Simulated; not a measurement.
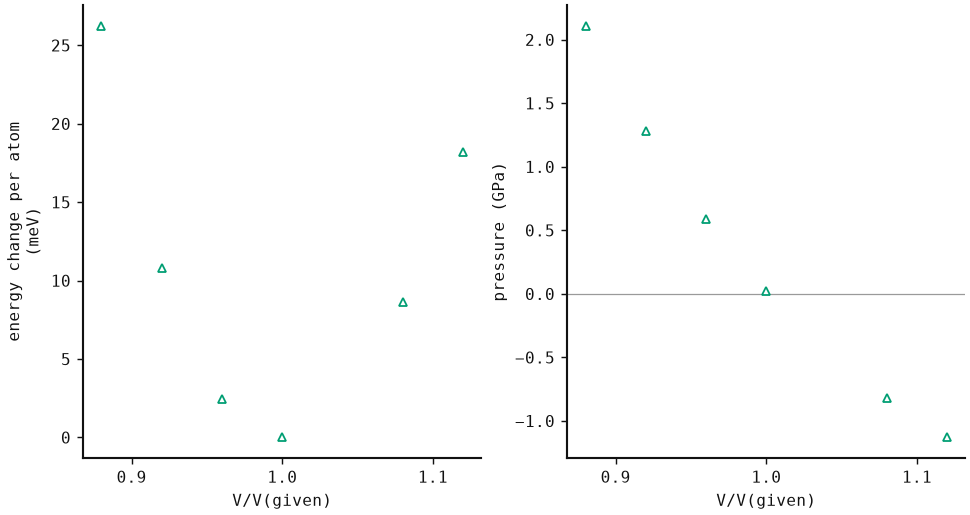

The figure shows the energy change per atom and pressure against V/V(given) for Mg, space group Fd-3m (No. 227).

Cell as given: a = 4.733 Å, b = 4.733 Å, c = 4.733 Å, α = 60.00°, β = 60.00°, γ = 60.00°; 2 atoms.

Method: plane-wave DFT, scalar-relativistic PAW made under PBE with cores redone for the functional, no dispersion; the given relaxed cell is scaled uniformly, energy at zero smearing counts from the unscaled cell, pressure at the given Fermi-Dirac smearing is positive in compression. Level: LDA, no spin polarisation.

- wave cutoff: 420 eV
- smearing width: 0.1 eV
- k mesh: 9×9×9

V(given) is 37.48 Å³/atom.

The point at V/V(given) 1.04 is left out of the plot. What does the calculation give there?

| V/V(given) | energy change per atom (meV) | pressure (GPa) |
| --- | --- | --- |
| 1.04 | 2.35 | −0.44 |

Cost: 7 timed runs behind this (inputs of 2 atoms) took 0.54 to 0.62 s of wall time each (median 0.56 s), on 2 threads of Intel Xeon Platinum 8559C (Emerald Rapids). The hosts were shared, and the program was a development build.
